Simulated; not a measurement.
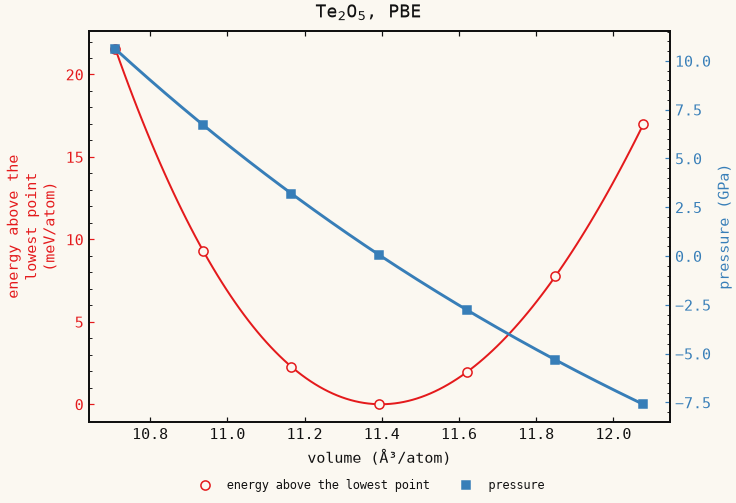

The picture above shows the energy above the lowest point and pressure against volume for Te₂O₅, space group Pn-3m (No. 224) (one of a set of cubic test structures, which need not be the stable phase).

Calculation (development build): equation of state of a cubic crystal from periodic Kohn-Sham density functional theory without spin, third-order Birch-Murnaghan fit to the free energies; pressure corrected for the finite basis. Level: PBE.

```
                setting         value
         structure type    cubic X2O5
          atoms in cell            14
     space group number           224
       lattice centring  simple cubic
                 k mesh      20×20×20
      occupation method   Fermi–Dirac
       occupation width    0.06123 eV
            wave cutoff        420 eV
               datasets    soft-1 PAW
      density tolerance    1.6e-07 eV
                  bands            76
   density cutoff ratio             4
search for lower states       default
```

**How stiff is the solid, and where is its volume at rest?**

A third-order Birch–Murnaghan fit gives V0 = 11.40 Å³/atom, B0 = 149 GPa and B′ = 4.3.

**How does the pressure vary with volume?**

It falls from 10.6 GPa at volume 10.71 Å³/atom to −7.6 GPa at 12.08 Å³/atom, and changes sign near 11.40 Å³/atom.

Note: cubic model structure, not the ambient form.

The computed values:

```csv
volume (Å³/atom),energy above the lowest point (meV/atom),pressure (GPa)
10.71,21.5,10.6
10.94,9.3,6.7
11.17,2.3,3.2
11.39,0.0,0.1
11.62,2.0,-2.8
11.85,7.8,-5.3
12.08,17.0,-7.6
```
